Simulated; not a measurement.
LaAg

```xyz
2
Lattice="0.0000 3.8624 0.0000 0.0000 0.0000 3.8624 3.8624 0.0000 0.0000" Properties=species:S:1:pos:R:3 pbc="T T T"
La    3.6925    0.0000    0.0000
Ag    2.1500    1.9312    1.9312
```

Space group P4mm; a generated structure, not necessarily the stable one; built by placing these elements on a known structure type; changed on purpose from its base cell (mode 4 frozen in at -0.217 Å, equal normal strain along x, y and z +0.0083); not relaxed (largest force 0.7 eV/Å).

Level of theory: DFT PBE, scalar-relativistic, plane waves, PAW.

Q: What will maps of the valence pseudo-density and electron localisation function show?

A: La–Ag (3.14 Å): the density is about 0.19 e/Å³ at the midpoint; the ELF is about 0.20 at the midpoint (no localised pair shows between them).

Q: Does the calculation give a band gap?

A: It has no gap at the Fermi level in this calculation.

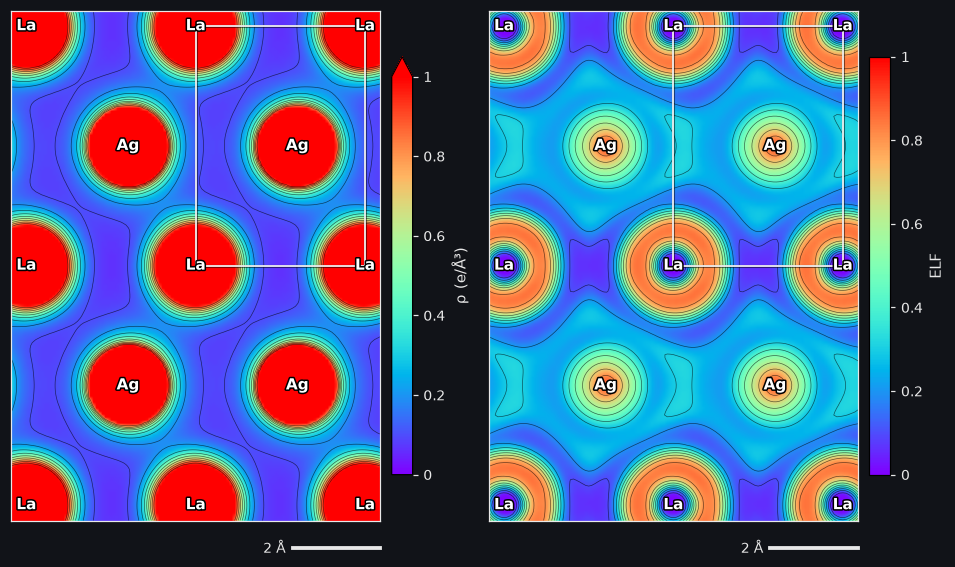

Computed valence pseudo-density and electron localisation function on the (110) plane of the conventional cell, in this order. 

The density is the valence pseudo-density of a PAW calculation; it isn't the true density close to the nuclei.

Run time: the PBE single point behind this (2 atoms in its input) needed 17 s (wall time) on 2 threads of AMD EPYC 7R43 (Zen 3), with a peak memory of 0.59 GiB. The command was `dft run input.yaml --threads 2 --pin off --max-ram 5120MiB --backend cpu --events-out ev --progress --plain --runs-dir out`. The host was shared, so the time is rough. The program was a development build.
